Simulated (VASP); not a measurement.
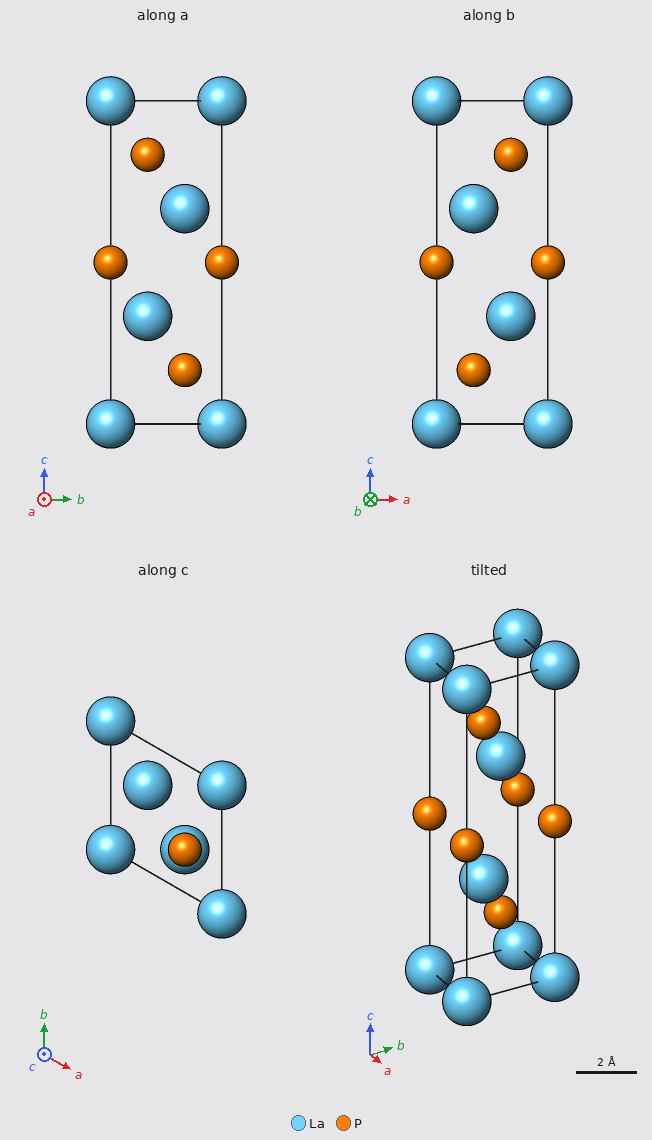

View along the a axis, along the b axis, along the c axis and slightly off an axis, drawn as a spheres-only model. Lines trace the edges of the conventional unit cell.

Lattice parameters: a = 4.2956 Å, b = 4.2956 Å, c = 10.7914 Å, α = 90.000°, β = 90.000°, γ = 120.000°.

Question: Give the structure in the form of a CIF with its space group and independent sites.

Answer:
```cif
data_structure
_symmetry_space_group_name_H-M 'R -3 m :H'
_symmetry_Int_Tables_number 166
_cell_length_a 4.2956
_cell_length_b 4.2956
_cell_length_c 10.7914
_cell_angle_alpha 90.000
_cell_angle_beta 90.000
_cell_angle_gamma 120.000
_cell_volume 172.45
loop_
_atom_site_label
_atom_site_type_symbol
_atom_site_symmetry_multiplicity
_atom_site_Wyckoff_symbol
_atom_site_fract_x
_atom_site_fract_y
_atom_site_fract_z
_atom_site_occupancy
La1 La 3 a 0.0000 0.0000 0.0000 1
P1 P 3 b 0.3333 0.6667 0.1667 1
```

The initial geometry was a structure type filled with these elements by a generator (whether the compound takes this form wasn't checked). The cell was then strained or its atoms displaced on purpose. A calculation with VASP used it as input.

Run time: the r2SCAN single point behind this (2 atoms in its input) needed 7.2 min on one MPI rank of Intel Xeon Platinum 8488C. Launch command: `mpirun -np 1 vasp_std`. The host was shared with other jobs, which can slow a run.
